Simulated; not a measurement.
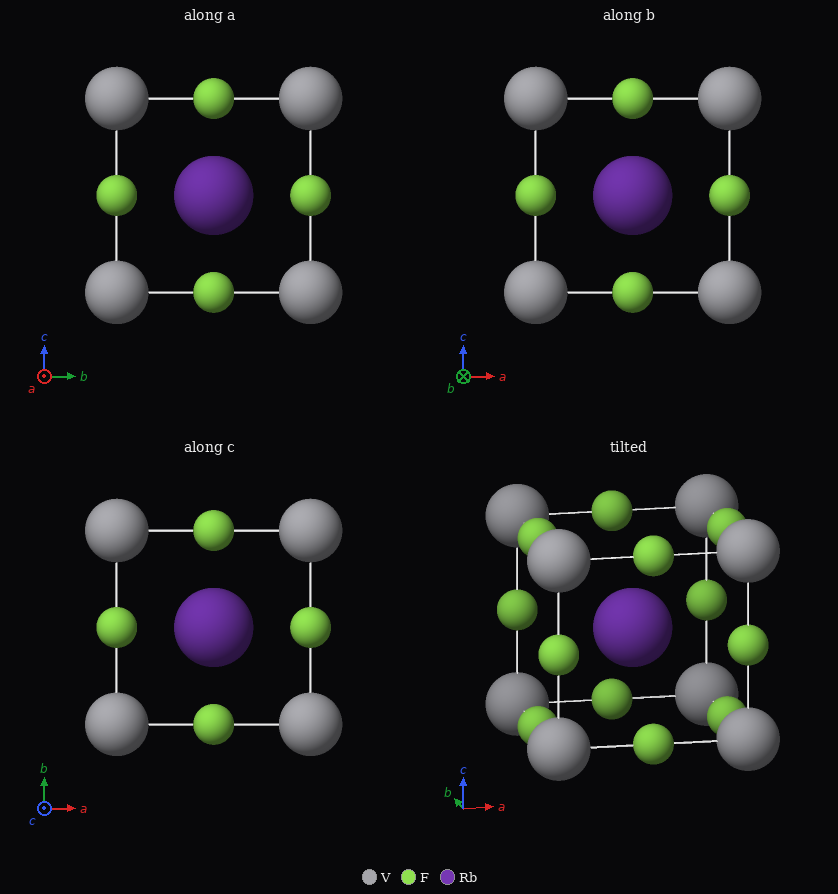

Shown here is a spheres-only view of the crystal, taken along the a axis, along the b axis, along the c axis and slightly off an axis. Atoms at the boundary of the conventional unit cell (the box) are drawn once for each face, edge or corner they touch.

Lattice parameters: a = 4.194 Å, b = 4.194 Å, c = 4.194 Å, α = 90.00°, β = 90.00°, γ = 90.00°.

Q: Transcribe the picture into a table of Wyckoff sites.

A: Space group Pm-3m (No. 221).
```json
{"atom": "V", "site": "1a", "x": "0.0000", "y": "0.0000", "z": "0.0000"}
{"atom": "F", "site": "3d", "x": "0.5000", "y": "0.0000", "z": "0.0000"}
{"atom": "Rb", "site": "1b", "x": "0.5000", "y": "0.5000", "z": "0.5000"}
```

Where the cell comes from: a generated cell, made by putting these elements into a known structure type (the compound may or may not exist in this form). No relaxation was applied. A calculation with the program used it as input.

Run time: the run behind this (5 atoms in its input) took 56 s of wall time on one thread (processor not recorded). Launch command: `dft run input.yaml --threads 1 --pin off --max-ram 2560MiB --backend cpu --events-out ev --progress --plain --runs-dir out`. The program was a development build.
